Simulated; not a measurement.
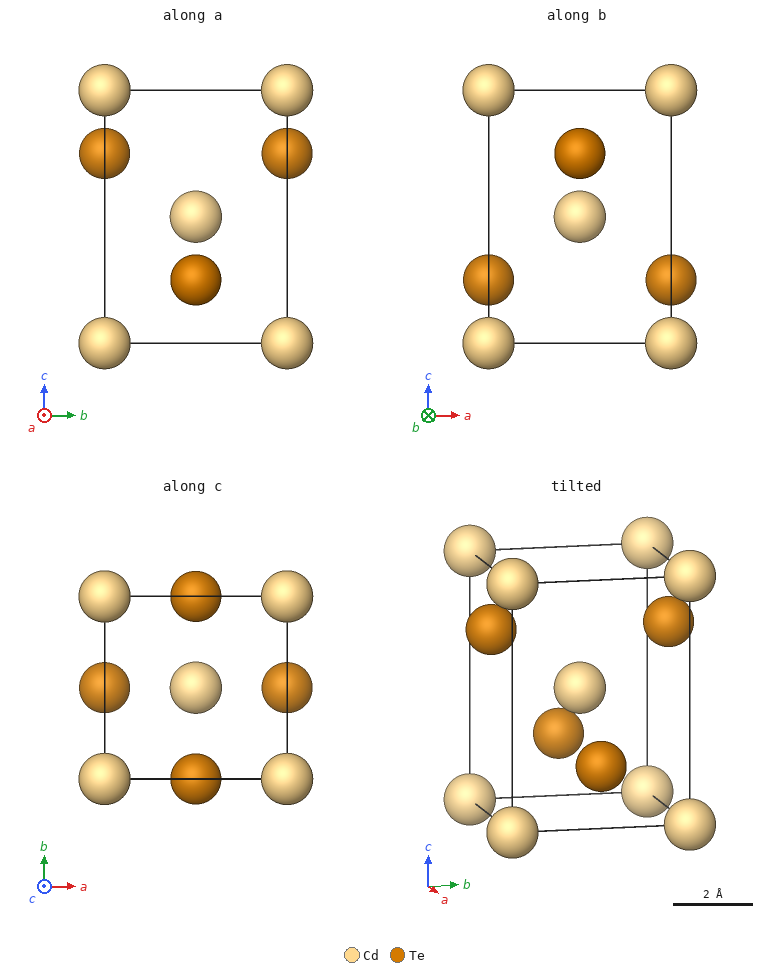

The crystal in a spheres-only representation, seen along the a axis, along the b axis, along the c axis and slightly off an axis. The conventional unit cell is outlined; an atom on or near a face, edge or corner is repeated at each equivalent position.

Lattice parameters: a = 4.6386 Å, b = 4.6386 Å, c = 6.4287 Å, α = 90.000°, β = 90.000°, γ = 90.000°.

> Put the structure into a CIF with its space group and independent sites.

```cif
data_structure
_symmetry_space_group_name_H-M 'I -4 m 2'
_symmetry_Int_Tables_number 119
_cell_length_a 4.6386
_cell_length_b 4.6386
_cell_length_c 6.4287
_cell_angle_alpha 90.000
_cell_angle_beta 90.000
_cell_angle_gamma 90.000
_cell_volume 138.32
loop_
_atom_site_label
_atom_site_type_symbol
_atom_site_symmetry_multiplicity
_atom_site_Wyckoff_symbol
_atom_site_fract_x
_atom_site_fract_y
_atom_site_fract_z
_atom_site_occupancy
Cd1 Cd 2 a 0.0000 0.0000 0.0000 1
Te1 Te 2 c 0.5000 0.0000 0.7500 1
```

It goes back to a structure type filled with these elements by a generator (whether the compound takes this form wasn't checked). Earlier steps of the study may have refined or changed the cell and positions. It was run through an electronic-structure code as a DFT input.

Timing: the run behind this (2 atoms in its input) took 7.5 s (wall time) on one NVIDIA H100 GPU, with 2 threads of AMD EPYC 7R13 (Zen 3). The host was shared with other jobs. The program was a development build.
